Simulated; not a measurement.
# Run report: BaPb$_{26}$Se$_{27}$, field-gradient calculation (part 3 of 3)

BaPb$_{26}$Se$_{27}$ (defect cell, 54 atoms in the cell); DFT, r2SCAN, plane-wave PAW, default files, scalar-relativistic, no spin polarisation; cutoff 500 eV, 2×2×2 k-mesh, Fermi–Dirac smearing of 0.01 eV. It belongs to a series of runs on one base structure; here: Ba on a Pb site, charge +0, r2SCAN at the relaxed positions.

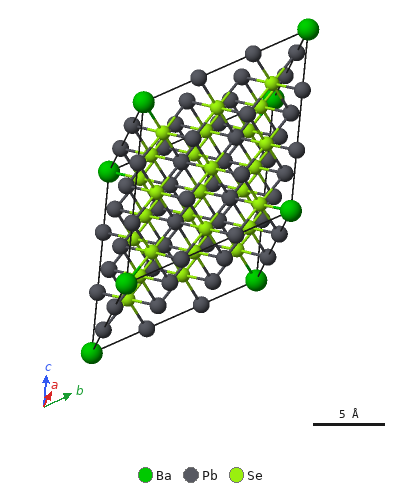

Fig. 1: The input geometry (ball-and-stick view of the cell of the calculation, seen at an oblique angle).

## Results in brief

| quantity | value |
| --- | --- |
| outcome | converged |
| electrons treated | 806 |
| free energy | −463855.5611 eV |
| Fermi energy | 9.234 eV |
| gap on the k-point mesh | 0.72 eV |
| pressure | 1.98 GPa |
| field gradient V_zz (10²¹ V/m²) | Ba 0.0000, Pb −0.63, Pb −0.63, Pb −0.63, Pb −0.0064, Pb −0.63, Pb −0.63, Pb −0.63 (the first 8 of 54 sites) |
| largest force (length of the vector) | 0.028 eV/Å |
| hardware | 4 threads of Intel Xeon @ 2.90GHz (Ice Lake), 64 GiB of memory available, shared host |
| wall time | 2 min (CPU time 7 min) |
| peak memory | 7.8 GiB |

Notes on the run: the field gradients leave out spin–orbit coupling. Spin–orbit coupling is left out, which matters for Pb.
